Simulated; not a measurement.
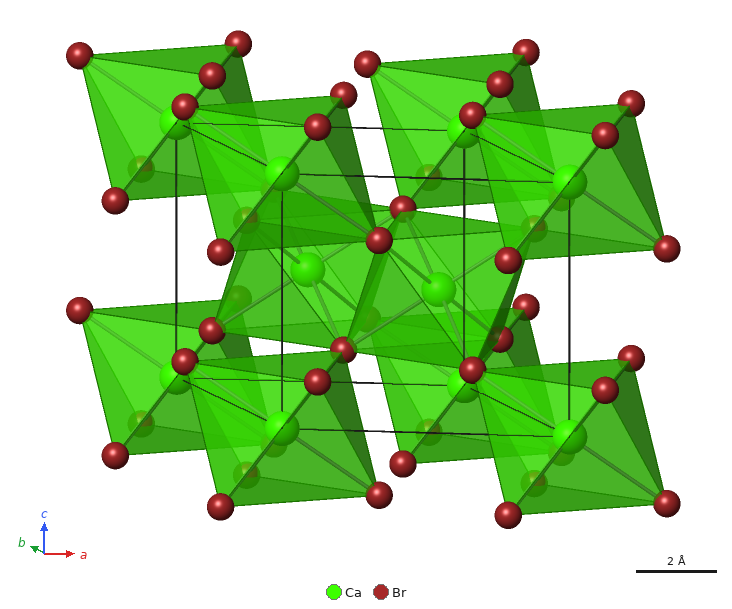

We look at a polyhedral model of the crystal slightly off an axis. Lines trace the edges of the conventional unit cell. A few atoms beyond the faces are included.

CaBr2, space group P-31m (No. 162), a = 7.302 Å, b = 7.302 Å, c = 6.508 Å, α = 90.00°, β = 90.00°, γ = 120.00°. The initial geometry was a structure type filled with these elements by a generator (whether the compound takes this form wasn't checked). Earlier steps of the study may have refined or changed the cell and positions. It was run through an electronic-structure code as a DFT input.

This one geometry was computed with an electronic-structure code (DFT, plane waves, PAW) at three levels of theory: r2SCAN, PBE and LDA.

> Which level gives the highest pressure at this volume, and what does that say about its equilibrium volume?

Highest: PBE (0.0 GPa), which points to the largest equilibrium volume. Lowest, with the smallest volume: LDA (-3.0 GPa). Levels within 0.5 GPa of each other can't be told apart.

> How does the band gap change with the level of theory?

LDA: a gap of 4.11 eV, direct; PBE: a gap of 4.51 eV, direct; r2SCAN: a gap of 5.08 eV, indirect.

> Collect the results in a table.

| level | cutoff (eV) | k-mesh of the run's cell | gap (eV) | pressure (GPa) |
| --- | --- | --- | --- | --- |
| r2SCAN | 500 | 6×6×4 | 5.08 | -0.7 |
| PBE | 420 | 6×6×4 | 4.51 | 0.0 |
| LDA | 420 | 6×6×4 | 4.11 | -3.0 |

Gaps are taken on the k-mesh or band path of each run.

Wall time of the runs with 9 atoms in the input: PBE single point, 3.5 min; LDA single point, 3.6 min; r2SCAN single point, 5.4 min. They ran on one thread of Arm Neoverse V1. Launch command: `dft run input.yaml --threads 1 --pin off --max-ram 2560MiB --backend cpu --events-out ev --progress --plain --runs-dir out`. Each time covers all that its run computed. The hosts were shared, so the times are rough. The program was a development build.
